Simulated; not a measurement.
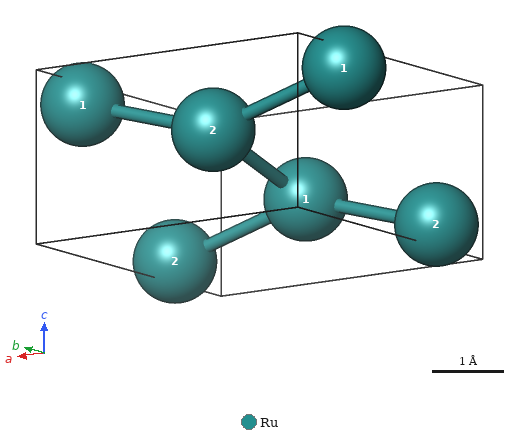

*The input geometry (ball-and-stick view of the cell 2 times as large as that of the calculation, set on its symmetry axes, seen at an oblique angle; atoms are numbered from 1 in the order of the input). An atom can appear more than once, as a periodic image.*

Near neighbours in the periodic cell (some may lie outside the picture): Ru has 6 Ru at 2.35 to 2.52 Å.

**Ru: geometry relaxation**

Ru (I4₁/amd, 2 atoms in the cell), computed with DFT, PBEsol, all-electron LAPW, scalar-relativistic, no spin polarisation.

It belongs to a series of runs on one base structure; here: beta_tin relaxed under pressure, LAPW. Figures and captions count atoms from 1; the log counts them from 0 in places.

**The input**
```yaml
crystal:
  lattice:
    - [-2.2653935797, 2.2653935797, 1.2580465309]
    - [2.2653935797, -2.2653935797, 1.2580465309]
    - [2.2653935797, 2.2653935797, -1.2580465309]
  atoms:
    - { symbol: Ru, position: [-0.375, -0.125, -0.25] }
    - { symbol: Ru, position: [0.375, 0.125, 0.25] }
kpoints:
  mp_grid: { grid: [18, 18, 18] }
scf:
  occupations: { method: fermi_dirac, width: 0.1 }
hamiltonian:
  xc: pbesol
  pseudopotentials: { kind: all_electron, lapw: { basis_error: 0.0005 } }
output:
  forces: true
  stress: true
  eigenvalues: true
relax:
  f_tol: 0.005
  max_steps: 12
  cell: { p_target: 52.0, stress_tol: 0.03 }
```

Machine: 1 thread of Arm Neoverse V1, 24 GiB of memory available, shared host.

Run as:
```bash
dft run input.yaml --threads 1 --pin off --max-ram 3584MiB --backend cpu --events-out ev --progress --plain --runs-dir out
```

**What the program printed**
```
The last accepted step is kept in [file] (removed where the run ends without a failure and the disk answers)
LAPW: plane waves up to 10.387 Å⁻¹, error target 5.0e-4 eV per atom; small_component_spin mean_spin; Ru in spheres of 1.140 Å, 34 of its electrons in bands, Dirac shells [] (how accurate: hamiltonian.pseudopotentials.lapw.basis_error, Limitations)
Engine: dft, aarch64-unknown-linux-gnu
Pseudopotentials: kind: all_electron
Pseudopotential: Ru, LAPW, valence charge 34, lapw/all_electron/scalar/gaussian/Ru, Koelling and Harmon's equation, gaussian nucleus
Functional definition: PBEsol
  exchange = pbesol_x
  correlation = pbesol_c
Crystal: 2 atoms, lattice volume = 25.825 Å³
Basis set: ecut = 411.0534799801684 eV, 493 PW (Γ), FFT grids on a1+a2, a2, a3, exchange–correlation at level 2
Bands: 41, of which v1, the nominal top of the filled ones, is band 34 counted from 1 (33 counted from 0)
Symmetry: 16 space group operations
Space group: I41/amd (ITA 141), of the structure as read, at distance tolerance 3.0e-5 Å
k-points: 480 of 5832
Non-local potential: Ru, projectors of the file, none
Initial density: superposition of atomic densities (chi_scale 0.1, normalization cell)
Initial wavefunctions: plane waves of lowest kinetic energy (no species holds an atomic orbital)
Functional: x = pbesol(κ = 0.804, μ = 0.12345679012345678), c = pbesol(β = 0.046)
iter 1 solved again at ethr=9.40e-4 eV; its pass at ethr=1.00e-1 eV (dr2=6.39e-1 eV) is discarded
SCF iter   1: F=—  HF=-246464.224329 eV  |F-HF|=—  |Δ(HF+E_count)|=         —  Δρ=6.25e-2  dr2=6.40e-1  ethr=9.40e-4  ⟨swp⟩=2.0  Hψ=123379  notcnv=0
preconditioner: auto → Kerker (q_TF=auto, 3.206 Å⁻¹)  [metal: Δε(μ)=0.003 eV  Ē_g=10.808 eV  σ=0.100 eV  W_gap=0.01  n_scr=16 (ndim 8)  ℏωp=29.2 eV  f_vac=0.000  D(μ)=3.13/eV (n_scr^D=44)]
SCF iter   2: F=—  HF=-246463.539348 eV  |F-HF|=—  |Δ(HF+E_count)|=   6.85e-1  Δρ=2.31e-2  dr2=8.96e-2  ethr=9.40e-4  ⟨swp⟩=2.0  Hψ=60969  notcnv=0
SCF iter   3: F=—  HF=-246463.523694 eV  |F-HF|=—  |Δ(HF+E_count)|=         —  Δρ=1.57e-2  dr2=4.64e-2  ethr=1.32e-4  ⟨swp⟩=2.0  Hψ=58154  notcnv=0
the basis was enlarged: its passes take 476.8 KiB over the memory plan, 1 of 1 planned eigensolver slots
iter 4 solved again at ethr=6.20e-6 eV; its pass at ethr=6.82e-5 eV (dr2=4.22e-3 eV) is discarded
SCF iter   4: F=—  HF=-246463.519772 eV  |F-HF|=—  |Δ(HF+E_count)|=   3.92e-3  Δρ=4.17e-3  dr2=4.21e-3  ethr=6.20e-6  ⟨swp⟩=2.0  Hψ=99012  notcnv=0
SCF iter   5: F=—  HF=-246463.520342 eV  |F-HF|=—  |Δ(HF+E_count)|=   5.70e-4  Δρ=1.03e-3  dr2=2.17e-4  ethr=6.19e-6  ⟨swp⟩=2.0  Hψ=58156  notcnv=0
SCF iter   6: F=—  HF=-246463.520316 eV  |F-HF|=—  |Δ(HF+E_count)|=   2.63e-5  Δρ=3.03e-4  dr2=1.76e-5  ethr=3.20e-7  ⟨swp⟩=2.0  Hψ=58156  notcnv=0
SCF iter   7: F=—  HF=-246463.520311 eV  |F-HF|=—  |Δ(HF+E_count)|=   4.49e-6  Δρ=3.45e-5  dr2=1.75e-7  ethr=2.59e-8  ⟨swp⟩=2.0  Hψ=58157  notcnv=0
SCF iter   8: F=-246463.520311 eV  HF=-246463.520311 eV  |F-HF|=1.87e-8  |Δ(HF+E_count)|=   1.73e-7  Δρ=9.86e-6  dr2=1.24e-8  ethr=2.58e-10  ⟨swp⟩=2.0  Hψ=58157  notcnv=0
SCF 1 converged in 8 iterations: F = -246463.520311 eV  dr2 = 1.24e-8
relax step   1: F+E_penalty+E_count = -246463.52031102 eV  Δ(F+E_penalty+E_count) = +0.000e0 eV  max|allowed force component| = 3.123e-17 eV/Å  Δτ_max = 0.0000 Å  P = +51.992 GPa  Ω = 25.825 Å³  (8 SCF iters, accepted)
Initial density: handed on by an earlier stage of this run
Initial wavefunctions: those handed on with the density
iter 1 solved again at ethr=2.32e-11 eV; its pass at ethr=1.00e-1 eV (dr2=1.58e-8 eV) is discarded
SCF iter   1: F=—  HF=-246463.520311 eV  |F-HF|=—  |Δ(HF+E_count)|=         —  Δρ=7.41e-6  dr2=5.87e-9  ethr=2.32e-11  ⟨swp⟩=6.3  Hψ=116750  notcnv=0
preconditioner: auto → Kerker (q_TF=auto, 3.206 Å⁻¹)  [metal: Δε(μ)=0.000 eV  Ē_g=10.825 eV  σ=0.100 eV  W_gap=0.00  n_scr=16 (ndim 8)  ℏωp=29.2 eV  f_vac=0.000  D(μ)=3.25/eV (n_scr^D=44)]
SCF iter   2: F=-246463.520311 eV  HF=-246463.520311 eV  |F-HF|=1.19e-9  |Δ(HF+E_count)|=   7.68e-9  Δρ=4.28e-6  dr2=3.09e-9  ethr=1.44e-11 (applied; sched 8.63e-12)  ⟨swp⟩=2.0  Hψ=58156  notcnv=0
SCF 2 converged in 2 iterations: F = -246463.520311 eV  dr2 = 3.09e-9
relax step   2: F+E_penalty+E_count = -246463.52031103 eV  Δ(F+E_penalty+E_count) = -5.180e-9 eV  max|allowed force component| = 2.776e-17 eV/Å  Δτ_max = 0.0000 Å  P = +51.992 GPa  Ω = 25.825 Å³  stress off target by 2.24e-2 GPa  SCF on the basis re-selected at this cell (its energy is not comparable with the rows above)  (2 SCF iters)
```

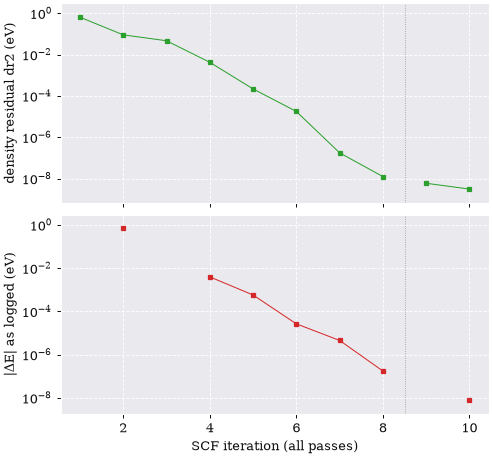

*Convergence of the self-consistent field: density residual dr2 and size of the energy change against the SCF iteration. The dotted lines part the SCF passes of the relaxation: geometry steps, rejected trials and re-solves on a re-selected basis.*

The passes take 8 and 2 iterations.

```
basis re-selected at this cell: Δ(F+E_penalty+E_count) = -5.180e-9 eV, ΔP = +0.000 GPa vs the last step (what re-selecting the basis moved, after the strain that the cell walked since its last selection, with what the two solves' SCF thresholds leave and, on support functions, any second-order correction that the steps lacked; it is no measure of the basis error at this ecutwfc). This SCF's stress stands 2.24e-2 GPa from its target on what of the cell is left free (relax.cell.stress_tol is 3.00e-2 GPa) and its largest allowed force component is 2.78e-17 eV/Å (relax.f_tol is 5.00e-3 eV/Å): within both
SCF converged after 2 iterations
Free energy (F): -246463.520311 eV
Harris-Foulkes:  -246463.520311 eV  (|F-HF|=1.19e-9)
Internal energy: -246463.417010 eV  (E = F + TS)
E sigma→0 (E₀):  -246463.468661 eV
Entropy (-TS):   -0.103301 eV (-51.650 meV/atom)
Fermi energy:    27.369745 eV
--- Per-component energies (eV) ---
  E_band       = -11916.813874
  E_kinetic    = 256296.106826
  E_xc         = -7161.646626
  E_electrostatic = -495597.877211  (all electrons and nuclei)
  E_smearing   = -0.103301  (= −TS)
  E_closure    = 0.000000  (closes the sum)
  E_atoms      = -246445.692274  (free atoms, spherical and without spin; not in F)
  Σ components = -246463.520311   (vs F -246463.520311, Δ=0.00e0)
  Basis errors (estimates in eV, not in F): energy 1.7e-4 per atom: plane waves 1.6e-4 (8.9e-5 summed), levels above the bands 1.6e-66, relativity 2.0e-8, radial functions 1.6e-5, core shells 7.5e-11; eigenvalues (radial functions only) 1.1e-6; not estimated: angular momenta, meshes, grids; target (lapw.basis_error) 5.0e-4; muffin-tin radii Ru 1.140 Å
--- Forces (eV/Å), atoms counted from 1 ---
  atom   1  Ru     0.00000000     0.00000000     0.00000000
  atom   2  Ru    -0.00000000    -0.00000000     0.00000000
  max |Σ_I F_I| component: 5.55e-17 eV/Å
--- Stress (GPa, compression-positive) ---
       51.999686       0.000000       0.000000
        0.000000      51.999686      -0.000000
        0.000000      -0.000000      51.977629
  P = ⅓ Tr σ = 51.9923 GPa (519.923 kbar)
--- Band table (eV; the first three rows and the last of 480) ---
  k-point 0: bands = ["-523.7727", "-523.7727", "-415.8294", "-415.8294", "-415.8294", "-415.8294", "-415.8055", "-415.8055", "-242.1764", "-242.1763", "-242.1741", "-242.1740", "-242.1593", "-242.1593", "-242.1525", "-242.1525", "-242.1525", "-242.1525", "-45.8550", "-45.2821", "-16.4404", "-16.4404", "-15.0658", "-15.0409", "-14.8913", "-14.8913", "19.0345", "19.7264", "21.3682", "22.3764", "23.0010", "26.8992", "26.8992", "26.9702", "26.9702", "29.8735", "31.4207", "34.8930", "34.8930", "44.9701", "45.1630"]
  k-point 1: bands = ["-523.7727", "-523.7727", "-415.8294", "-415.8294", "-415.8294", "-415.8294", "-415.8055", "-415.8055", "-242.1764", "-242.1763", "-242.1741", "-242.1740", "-242.1593", "-242.1593", "-242.1525", "-242.1525", "-242.1525", "-242.1525", "-45.8507", "-45.2865", "-16.4311", "-16.4309", "-15.0816", "-15.0394", "-14.9057", "-14.8879", "19.0968", "19.7784", "21.4029", "22.3516", "22.9722", "26.9022", "26.9376", "27.0025", "27.0109", "29.8089", "31.1336", "34.6922", "35.2272", "44.9719", "45.0078"]
  k-point 2: bands = ["-523.7727", "-523.7727", "-415.8294", "-415.8294", "-415.8294", "-415.8294", "-415.8055", "-415.8055", "-242.1764", "-242.1763", "-242.1741", "-242.1740", "-242.1593", "-242.1593", "-242.1525", "-242.1525", "-242.1525", "-242.1525", "-45.8379", "-45.2995", "-16.4034", "-16.4026", "-15.1247", "-15.0351", "-14.9481", "-14.8815", "19.2803", "19.9323", "21.5073", "22.2831", "22.8944", "26.9028", "27.0446", "27.0966", "27.1210", "29.6212", "30.4911", "34.1293", "36.0143", "44.5905", "44.9477"]
  k-point 479: bands = ["-523.7727", "-523.7727", "-415.8294", "-415.8294", "-415.8294", "-415.8294", "-415.8055", "-415.8055", "-242.1764", "-242.1764", "-242.1740", "-242.1740", "-242.1593", "-242.1593", "-242.1525", "-242.1525", "-242.1525", "-242.1525", "-45.5634", "-45.5634", "-16.7286", "-16.7286", "-15.0629", "-15.0629", "-14.7028", "-14.7028", "21.5287", "21.5287", "23.0449", "23.0449", "26.3433", "26.3433", "27.0321", "27.0321", "27.4977", "27.4977", "27.7539", "27.7539", "37.2828", "37.2828", "47.3855"]
--- Relaxed structure (1 steps of the walk, 1 accepted, 1 SCFs on fresh bases) ---
  F+E_penalty+E_count = -246463.52031103 eV   max|allowed force component| = 2.776e-17 eV/Å   (the final SCF, on the basis selected at the relaxed cell)
  cell:  # Å, volume = 25.8252 Å³
    - [-2.2653935797, 2.2653935797, 1.2580465309]
    - [2.2653935797, -2.2653935797, 1.2580465309]
    - [2.2653935797, 2.2653935797, -1.2580465309]
  atoms:
    - { symbol: Ru, position: [-0.37500000000000006, -0.12499999999999997, -0.25000000000000006] }
    - { symbol: Ru, position: [0.37500000000000006, 0.12499999999999997, 0.25000000000000006] }
```

**Trajectory as extended XYZ (Å, eV, eV/Å), 2 frames, from step=1 to step=2**
```
2
Lattice="-2.2654 2.2654 1.2580 2.2654 -2.2654 1.2580 2.2654 2.2654 -1.2580" Properties=species:S:1:pos:R:3:forces:R:3 step=1 energy=-246463.52031 pressure_GPa=51.99
Ru    0.0000   -1.1327   -0.3145    0.0000   0.0000   0.0000
Ru    0.0000    1.1327    0.3145    0.0000   0.0000   0.0000
2
Lattice="-2.2654 2.2654 1.2580 2.2654 -2.2654 1.2580 2.2654 2.2654 -1.2580" Properties=species:S:1:pos:R:3:forces:R:3 step=2 energy=-246463.52031 pressure_GPa=51.99
Ru    0.0000   -1.1327   -0.3145    0.0000   0.0000   0.0000
Ru    0.0000    1.1327    0.3145    0.0000   0.0000   0.0000
```

**Results in brief**

| quantity | value |
| --- | --- |
| outcome | converged |
| space group (tolerance 0.01 Å) | I4₁/amd (141) |
| electrons in bands | 68 |
| free energy | −246463.5203 eV |
| Fermi energy | 27.370 eV |
| pressure | 51.99 GPa |
| final volume | 25.83 Å³ |
| largest force (length of the vector) at the end | under 0.001 eV/Å |
| final cell | a = 3.442 Å, b = 3.442 Å, c = 3.442 Å, α = 97.68°, β = 97.68°, γ = 137.12° |
| wall time | 5.2 min |
| peak memory | 1.7 GiB |

**Notes**

The cell was relaxed to the target pressure of the input; what is minimised is then the enthalpy E + pV.
